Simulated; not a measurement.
**PtSe2: density, localisation and related maps**

```xyz
6
Lattice="5.3482 0.0000 0.0000 0.0000 -7.5896 0.0000 0.0000 0.0000 -3.9501" Properties=species:S:1:pos:R:3 pbc="T T T"
Pt    0.0000    0.0000   -1.7365
Pt    2.6741   -3.7948   -1.7365
Se    1.3371   -5.6922   -2.5604
Se    4.0112   -1.8974   -2.5604
Se    1.3371   -1.8974   -2.5604
Se    4.0112   -5.6922   -2.5604
```

Space group Cmm2; a structure generated by program, which may or may not match a known phase.

The calculation used DFT PBE, scalar-relativistic, plane waves, PAW.

Core electrons are frozen (PAW), and the valence fields are smoothed inside the atomic spheres.

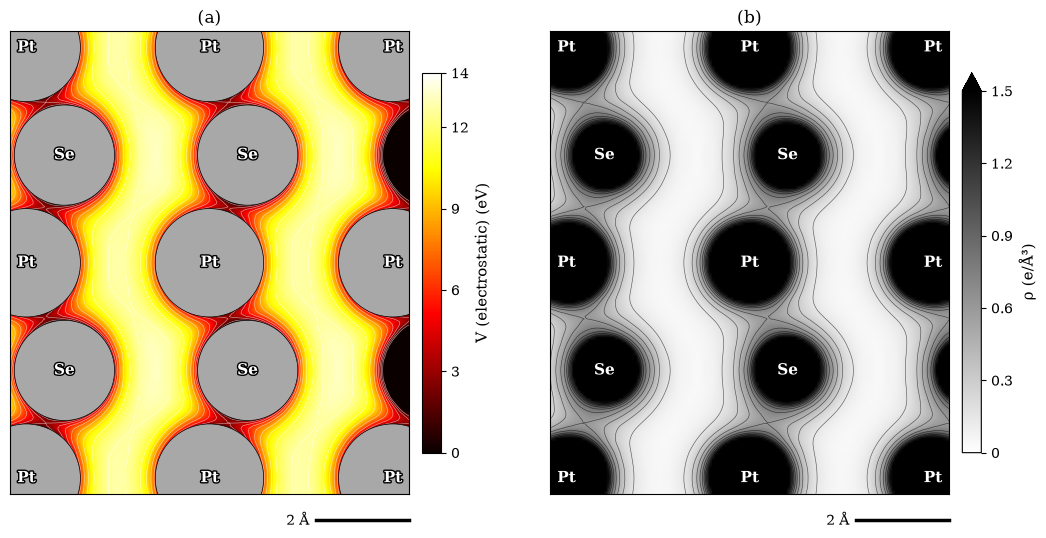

Figure 1. (a) electrostatic potential (local pseudopotential plus Hartree) felt by an electron; (b) valence charge density (pseudo) on the (110) plane of the conventional cell. Grey discs cover the atomic cores in the potential map.

> Describe what can be read from this map.

- The section cuts through Pt and Se sites.
- Pt–Se (2.46 Å): ρ at the midpoint is about 0.6 e/Å³.
- Between the atoms the lowest density in this plane is 0.04 e/Å³.
- Outside the cores the potential energy rises away from the atoms and is highest about 2.0 Å from the nearest atoms; its zero is arbitrary.

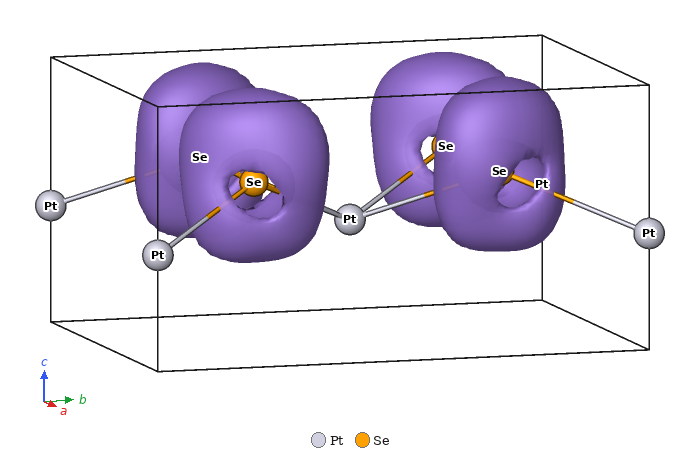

Figure 2. Isosurface of the ELF at 0.7 (purple), seen slightly off an axis. Only the valence region is drawn (cores and ρ < 0.01 e/Å³ removed). Sticks mark near contacts.

> What do the ELF domains correspond to?

The surface consists of four regions wrapped around Se (the valence shell of each), counted in one cell of 6 atoms. Regions shared between cells count once. Along the contacts the grid gives the following. Pt–Se (2.46 Å): the ELF is about 0.40 at the midpoint. Se–Se (2.67 Å): the ELF is about 0.40 at the midpoint.

> What Bader charges does the calculation give?

Very little charge moves. Bader charges: Pt −0.02 and Se +0.01 e.

> Does the calculation make it a metal, or give it a gap?

It has no gap at the Fermi level in this calculation; for some compounds with open d or f shells that is a failure of the functional, or of the magnetic order tried, and not a property.

Run time: the PBE single point behind this (3 atoms in its input) took 2.9 min of wall time on one thread of Arm Neoverse V1, with a peak memory of 0.8 GiB. Launch command: `dft run input.yaml --threads 1 --pin off --max-ram 2560MiB --backend cpu --events-out ev --progress --plain --runs-dir out`. The host was shared with other jobs. The program was a development build.
